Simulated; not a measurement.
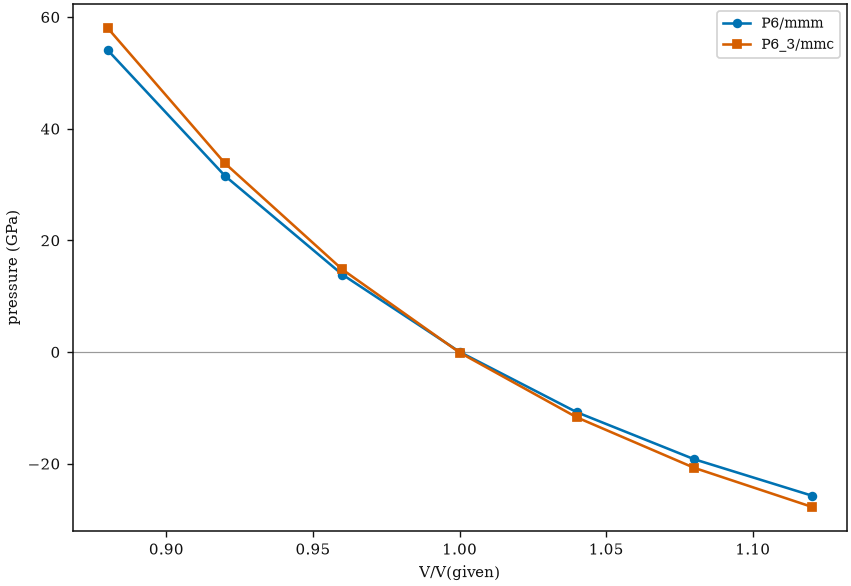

The figure shows the pressure against V/V(given), with one curve for each structure, for Ir.

Calculation: plane-wave DFT, scalar-relativistic PAW made under PBE with cores redone for the functional, no dispersion; the given relaxed cell is scaled uniformly, energy at zero smearing counts from the unscaled cell, pressure at the given Fermi-Dirac smearing is positive in compression. Level: RPBE, no spin polarisation.

wave cutoff 420 eV; smearing width 0.1 eV.

Settings that differ: P6/mmm: k mesh 11×11×15; P6_3/mmc: k mesh 15×15×4; V(given) differs: P6/mmm 15.16 Å³/atom, P6_3/mmc 14.72 Å³/atom.

Question: Order the curves by fitted bulk modulus, smallest first.

Answer: P6/mmm 307, P6_3/mmc 330 GPa.

Question: For P6/mmm: read off the course of the pressure.

Answer: It falls from 54.04 GPa at V/V(given) 0.88 to −25.73 GPa at 1.12, and changes sign near 1.00.

Question: For P6_3/mmc: what does the pressure do across the range?

Answer: It falls from 57.99 GPa at V/V(given) 0.88 to −27.74 GPa at 1.12, and changes sign near 1.00.

Time and hardware: 14 timed runs behind this (RPBE equation of state; inputs of 3 to 4 atoms) took 3.1 to 6.7 s of wall time each (median 4.7 s), on 2 threads (processor not recorded). The program was a development build.
